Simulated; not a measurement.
**SrTiO3: density, localisation and related maps**

The calculation's input:

```
crystal:
  lattice:
    - [3.9035451601, 0.0, 0.0]
    - [0.0, 3.9035451601, 0.0]
    - [0.0, 0.0, 3.9231806804]
  atoms:
    - { symbol: Sr, position: [0.5, 0.5, 0.5813666738] }
    - { symbol: Ti, position: [0.0, 0.0, 0.0850163725] }
    - { symbol: O, position: [0.0, 0.5, 0.0645584601] }
    - { symbol: O, position: [0.5, 0.0, 0.0645584601] }
    - { symbol: O, position: [0.0, 0.0, 0.5644970234] }
kpoints:
  mp_grid: { grid: [6, 6, 6] }
  band_path:
    path:
      - [[0.0, 0.0, 0.0], [-2.037290595922e-51, 0.5, 5.102943295494e-68], [0.5, 0.5, -6.942471795412e-34], [0.0, 0.0, 0.0], [-8.719449904851e-51, 1.555831651289e-84, 0.5], [-8.719449904851e-51, 0.5, 0.5], [0.5, 0.5, 0.5], [-8.719449904851e-51, 1.555831651289e-84, 0.5]]
      - [[-2.037290595922e-51, 0.5, 5.102943295494e-68], [-8.719449904851e-51, 0.5, 0.5]]
      - [[0.5, 0.5, -6.942471795412e-34], [0.5, 0.5, 0.5]]
    npoints: 10
hamiltonian:
  xc: pbe
scf:
  occupations: { method: fermi_dirac, width: 0.02 }
  n_extra_bands: 5
output:
  forces: true
  stress: true
  eigenvalues: true
  write_density: true
  write_potential: true
  elf: true
  volumetric_format: npy
```

Launched as:

```sh
dft run input.yaml --threads 2 --pin off --max-ram 29491MiB --backend cpu --events-out ev --progress --plain --runs-dir out
```

Below, planes, directions and counts refer to the conventional cell (a = 3.90 Å, b = 3.90 Å, c = 3.92 Å, α = 90.00°, β = 90.00°, γ = 90.00°).

Space group P4mm; a structure from a database of computed crystals, not necessarily the ambient phase; started from the tetragonal perovskite A host prototype, which need not be the ambient phase; computed pressure about 4 GPa in this cell; computed without spin polarisation.

Level of theory: DFT, PBE, plane waves, PAW.

Core electrons are frozen (PAW), and the valence fields are smoothed inside the atomic spheres.

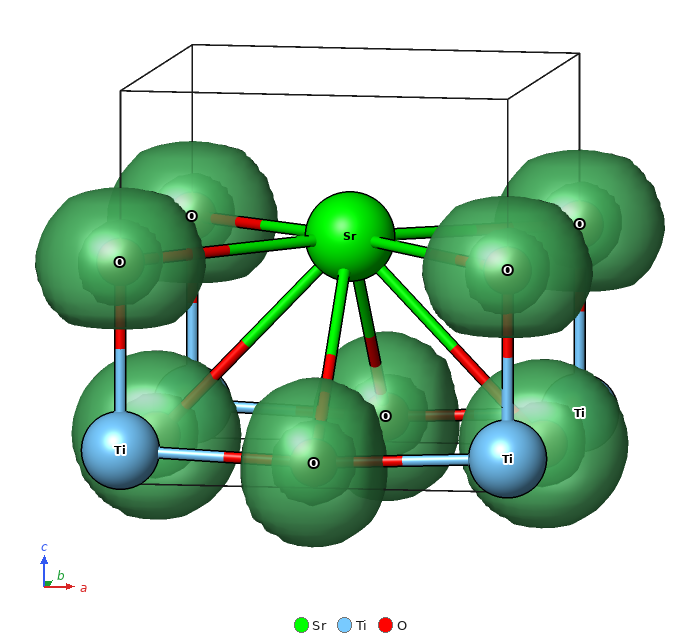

Figure 1. Isosurface of the ELF at 0.75 (green), seen slightly off an axis. Only the valence region is drawn (cores and ρ < 0.01 e/Å³ removed). Sticks mark near contacts.

Where are the electrons localised?

Answer. The surface consists of three regions wrapped around O (the valence shell of each), counted in one cell of 5 atoms. Regions shared between cells count once.


Ti–O (1.88 Å): the ELF peaks at about 0.85 in the valence shell of O, 0.6 Å from its nucleus, and is about 0.25 at the midpoint (no shared electron pair shows on this line). Sr–O (2.72 Å): the ELF is about 0.05 at the midpoint (an ionic contact with no shared pair).

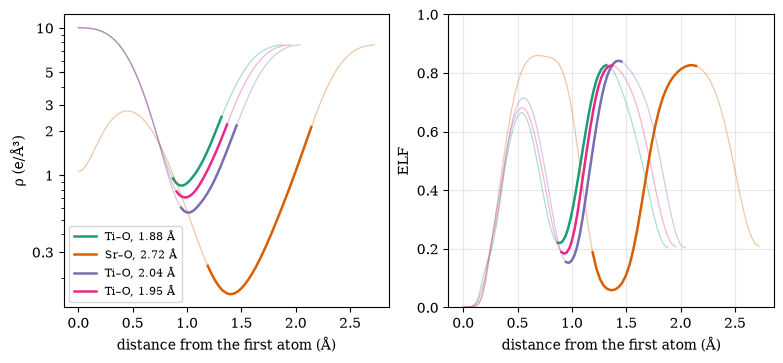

Figure 2. Valence electron density and electron localisation function along straight lines between neighbouring atoms. Thin, pale parts lie inside the atomic spheres.

Compare the contacts.

Answer. Ti–O (1.88 Å): the density is about 0.85 e/Å³ at the midpoint; the ELF peaks at about 0.85 in the valence shell of O, 0.6 Å from its nucleus, and is about 0.25 at the midpoint (no localised pair shows between them).
Sr–O (2.72 Å): ρ is about 0.16 e/Å³ halfway; the ELF is about 0.05 at the midpoint: an ionic contact with no shared pair.
Ti–O (2.04 Å): the density is about 0.56 e/Å³ at the midpoint; the ELF peaks at about 0.85 in the valence shell of O, 0.6 Å from its nucleus, and is about 0.20 at the midpoint (no localised pair shows between them).
Ti–O (1.95 Å): ρ is about 0.71 e/Å³ halfway; the ELF peaks at about 0.85 in the valence shell of O, 0.6 Å from its nucleus, and is about 0.20 at the midpoint: no localised pair shows between them.

Does the calculation make it a metal, or give it a gap?

Answer. It is gapped, with a Kohn–Sham gap of 1.9 eV on the k-point mesh (the band edges may lie off the mesh, which would make the gap smaller).

The PBE band structure behind this (5 atoms in its input) took 5.2 s of wall time on 2 threads of AMD EPYC 7R13 (Zen 3), with a peak memory of 0.53 GiB. The machine was shared, so the time is rough. The program was a development build.
